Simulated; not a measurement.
System: Au (space group Fd-3m).

Method: plane-wave DFT, scalar-relativistic PAW made under PBE with cores redone for the functional, no dispersion; the given relaxed cell is scaled uniformly, energy at zero smearing counts from the unscaled cell, pressure at the given Fermi-Dirac smearing is positive in compression. All runs: no spin polarisation.

smearing width 0.1 eV; k mesh 10×10×10.

Settings that differ: r2SCAN: wave cutoff 500 eV; PBE: wave cutoff 420 eV; V(given) differs: r2SCAN 27.99 Å³/atom, PBE 29.22 Å³/atom.

What does the calculation give for the pressure against V/V(given), with one curve for each functional? The cases: r2SCAN; PBE.

The fitted equilibrium volumes, smallest first, are r2SCAN 28.01, PBE 29.22 Å³/atom. The fitted bulk moduli, smallest first, are PBE 53.5, r2SCAN 64.9 GPa. For r2SCAN, the pressure falls from 12.03 GPa at V/V(given) 0.88 to −5.23 GPa at 1.12, and changes sign near 1.00. For PBE, the pressure falls from 9.93 GPa at V/V(given) 0.88 to −4.29 GPa at 1.12, and changes sign near 1.00.

r2SCAN:
```json
{"V/V(given)": "0.88", "pressure (GPa)": "12.03"}
{"V/V(given)": "0.92", "pressure (GPa)": "6.94"}
{"V/V(given)": "0.96", "pressure (GPa)": "3.04"}
{"V/V(given)": "1.00", "pressure (GPa)": "0.05"}
{"V/V(given)": "1.04", "pressure (GPa)": "-2.23"}
{"V/V(given)": "1.08", "pressure (GPa)": "-3.95"}
{"V/V(given)": "1.12", "pressure (GPa)": "-5.23"}
```

PBE:
```json
{"V/V(given)": "0.88", "pressure (GPa)": "9.93"}
{"V/V(given)": "0.92", "pressure (GPa)": "5.70"}
{"V/V(given)": "0.96", "pressure (GPa)": "2.47"}
{"V/V(given)": "1.00", "pressure (GPa)": "0.01"}
{"V/V(given)": "1.04", "pressure (GPa)": "-1.85"}
{"V/V(given)": "1.08", "pressure (GPa)": "-3.25"}
{"V/V(given)": "1.12", "pressure (GPa)": "-4.29"}
```

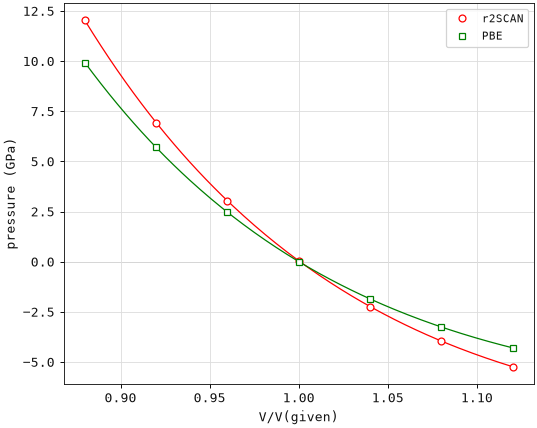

Wall time of the runs with 2 atoms in the input: PBE equation of state (7 runs), 4 to 8.5 s each; r2SCAN equation of state (7 runs), 8 to 14 s each. They ran on one thread of Intel Xeon Platinum 8259CL (Skylake/Cascade Lake). Launch command: `dft run input.yaml --threads 1 --pin off --max-ram 3584MiB --backend cpu --events-out ev --progress --plain --runs-dir out`. This isn't a like-for-like benchmark. The hosts were shared, and the program was a development build.
